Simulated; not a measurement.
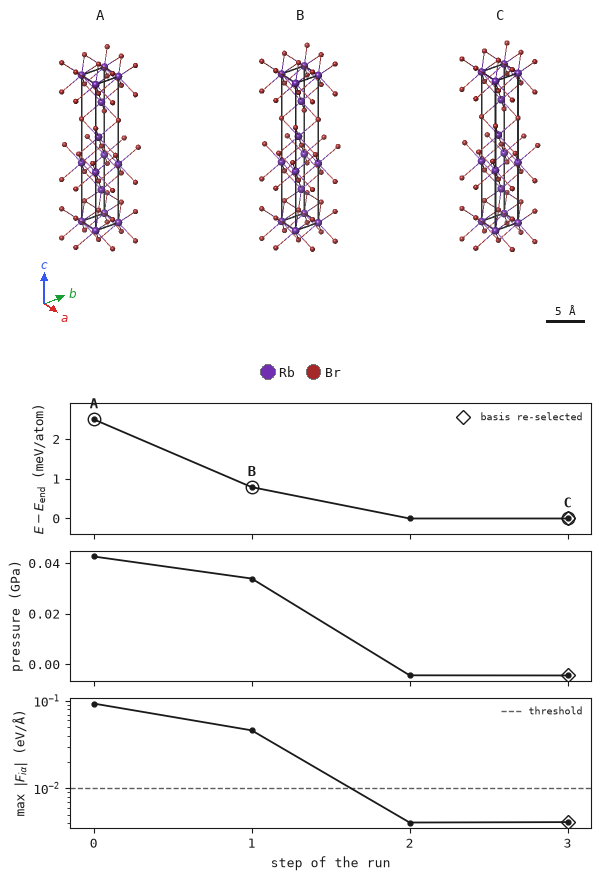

Frames of a relaxation of crystalline RbBr (a generated structure, set up in P-3m1), marked on the history of the run. A ball-and-stick model of the cell of the calculation, seen slightly off an axis.

Case: stacking ABACB.

Level of theory: DFT PBE, scalar-relativistic, plane waves, PAW.

Input
```yaml
crystal:
  lattice:
    - [4.9621272024, 0.0, 0.0]
    - [-2.4810636012, 4.2973282141, 0.0]
    - [0.0, 0.0, 20.2578015486]
  atoms:
    - { symbol: Rb, position: [0.0, 0.0, 0.0] }
    - { symbol: Br, position: [0.6666666667, 0.3333333333, 0.1] }
    - { symbol: Rb, position: [0.3333333333, 0.6666666667, 0.2] }
    - { symbol: Br, position: [0.6666666667, 0.3333333333, 0.3] }
    - { symbol: Rb, position: [0.0, 0.0, 0.4] }
    - { symbol: Br, position: [0.3333333333, 0.6666666667, 0.5] }
    - { symbol: Rb, position: [0.6666666667, 0.3333333333, 0.6] }
    - { symbol: Br, position: [0.0, 0.0, 0.7] }
    - { symbol: Rb, position: [0.3333333333, 0.6666666667, 0.8] }
    - { symbol: Br, position: [0.6666666667, 0.3333333333, 0.9] }
basis:
  ecutwfc: 420
kpoints:
  mp_grid: { grid: [6, 6, 2] }
hamiltonian:
  xc: pbe
scf:
  occupations: { method: gaussian, width: 0.02 }
output:
  forces: true
  stress: true
  eigenvalues: true
  populations: true
  write_density: true
  write_potential: true
  elf: true
  volumetric_format: npy
relax:
  adjacent_minimum: "off"
  f_tol: 0.01
  max_steps: 45
  cell: { stress_tol: 0.05 }
```

Launched with:
```bash
dft run input.yaml --threads 1 --pin off --max-ram 2560MiB --backend cpu --events-out ev --progress --plain --runs-dir out
```

Question: What happens along the run?

Answer: Over 2 accepted moves (3 points after the start) the energy falls by 2.5 meV per atom. The largest force component goes from 0.094 to 0.0041 eV/Å. Pressure: 0.04 GPa at the start and 0.00 GPa at the end. At 1 point the geometry stayed and the basis and grid were re-selected for the new cell (energy shift of less than 0.05 meV per atom at most each time). The largest moves relative to the cell, 0.078 Å, are those of Br4 and Br10. Br4 goes along +c. Largest moves by element: Br 0.078 Å, Rb 0.053 Å. The volume changes by +0.2 %, with a = b 4.962 → 4.909 Å (−1.1 %), c 20.258 → 20.736 Å (+2.4 %). Some distances before and after: Br2–Rb3 3.509 → 3.535 Å, Rb1–Br10 3.509 → 3.535 Å, Br4–Rb5 3.509 → 3.497 Å. Among the angles between lasting bonds that change: Br2–Rb3–Br4 70.5° → 73.4°, Rb1–Br2–Rb3 90.0° → 92.1°, Br2–Rb3–Br2 90.0° → 87.9°. The space group stays P-3m1 (No. 164). Energy changes below include the shifts from bases selected anew. From step 0 to 1: Br atoms move most (0.05 Å), energy −1.7 meV per atom. From step 1 to 3: Br atoms move most (0.03 Å), volume +0.2 %, energy −0.8 meV per atom.

```csv
step,"E − E(0), meV/atom","largest force component, eV/Å","pressure, GPa","volume, Å³/atom",note
0,0.00,0.0935,0.04,43.198,
1,-1.71,0.0461,0.03,43.190,
2,-2.50,0.0041,0.00,43.281,
3,-2.50,0.0041,0.00,43.281,"same geometry, new basis"
```

The PBE cell relaxation behind this (10 atoms in its input) took 33 s on one thread of AMD EPYC 9R45 (Zen 5), with a peak memory of 0.73 GiB. The host was shared, and the program was a development build.
